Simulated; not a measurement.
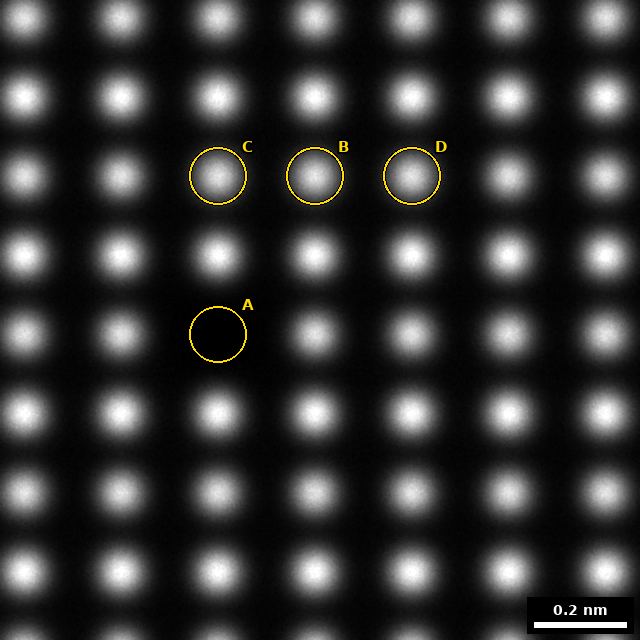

Dark-field STEM-like image of CdTe (Fm-3m, No. 225) along [211]. Simulation: incoherent imaging, intensity Z^1.7 per atom, probe width 0.78 Å, thin sample. The probe carries 15 % of its weight in a tail 2.5 times as wide. Shot noise was added.

The sample is 1 repeat (7.3 Å) thick. One point defect was put into the perfect crystal, without relaxing the atoms around it. Brightness is counted from the darkest point of the image. Host structure: the input geometry of an electronic-structure calculation (not necessarily at equilibrium).

Which ringed column holds the defect, and does it scatter more or less than its equals?

A; it scatters less. The column holds 1 atom (Cd) through the sample, and one Cd atom is missing, so its peak vanishes.

Run time: the PBEsol single point behind this (2 atoms in its input) took 3.4 s (wall time) on 4 threads (processor not recorded). The program was a development build.
